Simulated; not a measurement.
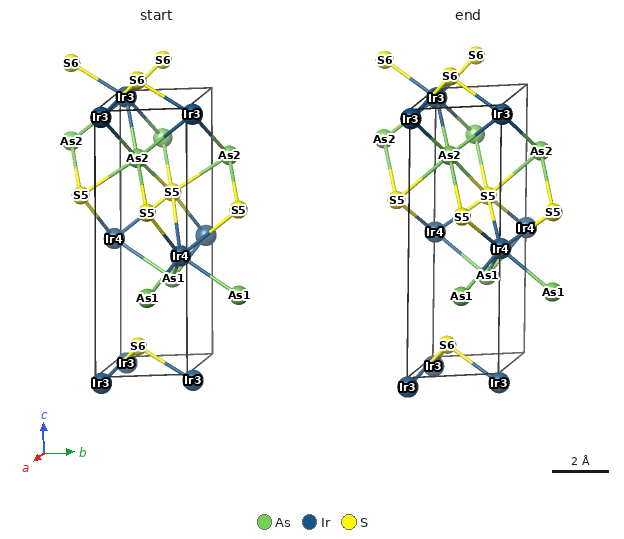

The structure of a crystal of AsIrS (built on the NaSnP-186 type type) before (left) and after (right) a relaxation, at one scale.

A ball-and-stick model of the cell of the calculation, seen slightly off an axis.

Case: shaken.

Computed with DFT, PBEsol, plane waves, PAW.

Input file:
```yaml
crystal:
  lattice:
    - [3.3906907479, 0.0104880847, 0.0147657932]
    - [-1.6862624211, 2.9632996001, -0.0435560591]
    - [0.0438175683, -0.123950231, 9.8928065633]
  atoms:
    - { symbol: As, position: [0.3849531321, 0.6724728947, 0.3185896795] }
    - { symbol: As, position: [0.6209058104, 0.3579411576, 0.7899621183] }
    - { symbol: Ir, position: [0.0370380042, 0.0752359611, -0.0207855115] }
    - { symbol: Ir, position: [-0.0136137073, -0.0719928889, 0.4447519598] }
    - { symbol: S, position: [0.2927513761, 0.6470460966, 0.6337777153] }
    - { symbol: S, position: [0.7524463441, 0.397058487, 0.0927183172] }
kpoints:
  mp_grid: { grid: [6, 6, 2] }
hamiltonian:
  xc: pbesol
scf:
  occupations: { method: fermi_dirac, width: 0.05 }
relax:
  f_tol: 0.01
  cell: {}
  max_steps: 120
output:
  write_density: true
  write_potential: true
  elf: true
  volumetric_format: npy
```

Launched with:
```bash
dft run input.yaml --threads 2 --pin off --max-ram 2211MiB --backend cpu --events-out ev --progress --plain --runs-dir out
```

Question: Describe what moved and what it gained.

Answer: Over 8 accepted moves (9 points after the start) the energy falls by 220 meV per atom. Largest force component: 3.1 eV/Å at the start, 0.0085 eV/Å at the end. The pressure goes from 8.49 to 0.01 GPa. At 1 point the geometry stayed and the basis and grid were re-selected for the new cell (energy shift of less than 0.05 meV per atom at most each time). The atom that moves furthest relative to the cell is Ir4 (0.33 Å roughly along [1 3 1]). Largest moves by element: Ir 0.33 Å, As 0.24 Å, S 0.23 Å. The drawn cell changes as follows: a 3.391 → 3.403 Å (+0.4 %), b 3.410 → 3.404 Å (−0.2 %), c 9.894 → 9.979 Å (+0.9 %), α 91.5° → 90.0°, β 89.5° → 90.0°, γ 119.5° → 120.0°; the volume changes by +0.6 %. Some distances before and after: Ir4–S5 2.807 → 2.473 Å, Ir4–S5 (another image) 2.783 → 2.473 Å, As1–Ir4 2.172 → 2.450 Å, As2–S5 2.405 → 2.676 Å. Bond angles that change, for instance: S5–Ir4–S5 75.6° → 87.0°, Ir4–S5–Ir4 75.6° → 87.0°, Ir4–As1–Ir4 99.1° → 88.0°. The space group (tolerance 0.01 Å) goes from P1 (No. 1) to P3m1 (No. 156). The run took 80 s on 2 threads of Arm Neoverse V1, on a shared host, peak memory 0.46 GiB.
